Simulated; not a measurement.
System: Li$_{3}$Sb, space group Fm-3m, 4 atoms in the primitive cell, relaxed with r2SCAN; cubic a = 6.543 Å. Starting point: PBE, built-in PAW set, no spin polarisation, no spin-orbit coupling, 4×4×4 k mesh, 420 eV cutoff, fixed occupations. Many-body step: G0W0 with empty bands 263, screening cutoff 140 eV and frequency treatment contour deformation.

In PBE the smallest gap over these k points is 0.70 eV, with direct gaps of 2.30 eV at Γ, 2.86 eV at L and 2.87 eV at X.

**What does G0W0 give?**

Over the k points that were corrected, the smallest gap goes from 0.70 eV in PBE (Γ to X) to 1.32 eV in G0W0 (Γ to X), a change of +0.62 eV (+89 %). Counted from the valence top, the lowest empty level moves by +0.80 eV at Γ, +0.68 eV at L and +0.62 eV at X; over the 6 points that were corrected the shifts run from +0.62 to +0.80 eV: a spread of 0.18 eV on a mean of 0.70 eV, so one scissor shift describes this level only roughly. Down to 2.9 eV under the top, the filled levels keep their spacing within a few percent.

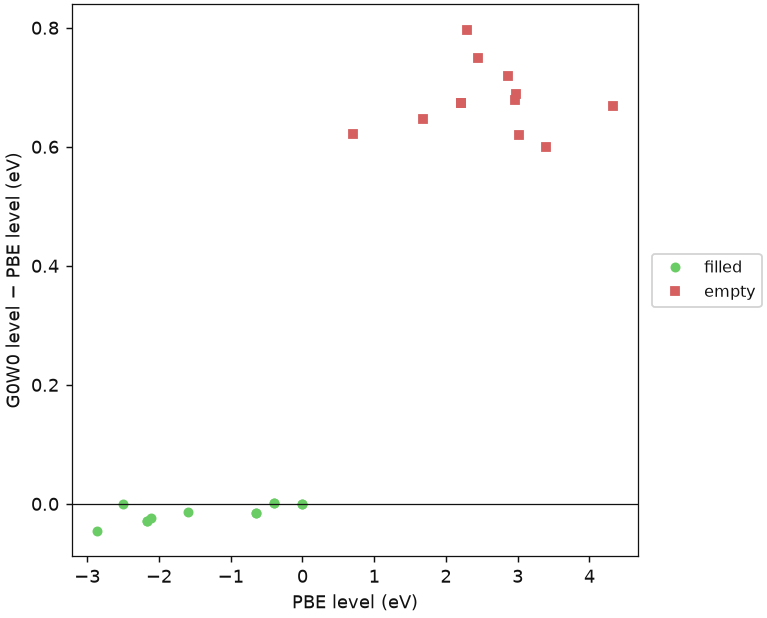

Change of each level from PBE to G0W0 against its PBE energy, both sets counted from their own valence top.

```
k point  PBE direct gap (eV)  G0W0 direct gap (eV)
      Γ                 2.30                  3.10
      L                 2.86                  3.55
      X                 2.87                  3.52
```

Spin-orbit coupling is left out, which matters for Sb. The k mesh is thin for GW. The cell was built by a generator and needn't be a form met in nature. Bands, cutoffs and mesh are finite, so these values aren't at the basis limit.

Cost: the run behind this (4 atoms in its input) took 44 s on 2 threads (processor not recorded). Command: `dft run input.yaml --threads 2 --pin off --max-ram 3686MiB --backend cpu --events-out ev --progress --plain --runs-dir out`. The program was a development build.
